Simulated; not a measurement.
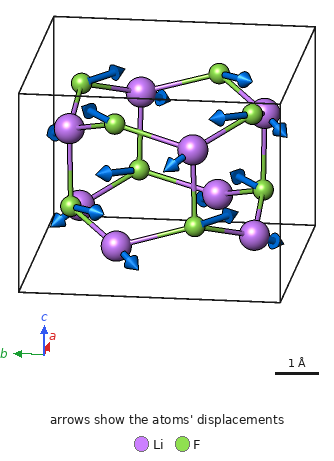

Lattice vibrations of crystalline LiF (a generated structure), space group I4cm (No. 108), at the zone centre. The optical levels lie at 163, 174, 261 (×2), 272, 277 (×2), 299, 314, 343, 360, 378, 390 (×2), 413 (×2), 441, 478 (×2), 550, 570 cm⁻¹. One mode is drawn. The blue arrows are the displacements of the atoms (eigenvector over the root of the mass), of arbitrary overall length and sign. A ball-and-stick model of the conventional cell (2 times the calculation's cell), seen from a free direction. Lengths and directions refer to the drawn axes.

Level of theory: DFT PBE, scalar-relativistic, plane waves, PAW. Set-up: plane-wave cutoff 420 eV; k-point mesh 6 × 6 × 6; occupations fixed; no spin polarisation.

Frequencies are those without the non-analytic (LO–TO) term.

> Which of these frequencies is the drawn mode's?

The level at 343 cm⁻¹. This is the A₁ mode, optical level 8 of 16, counted from below, infrared- and Raman-active by symmetry. It mainly bends the F–Li bonds; the kinetic energy is shared as F 88 %, Li 12 %. Its infrared intensity is 0.46 (D/Å)²/amu.

Cost: the PBE phonon run behind this took 17 min (wall time) on one thread of Arm Neoverse V1, with a peak memory of 1.3 GiB. Launch command: `dft run input.yaml --threads 1 --pin off --max-ram 2560MiB --backend cpu --events-out ev --progress --plain --runs-dir out`. The host was shared, and the program was a development build.
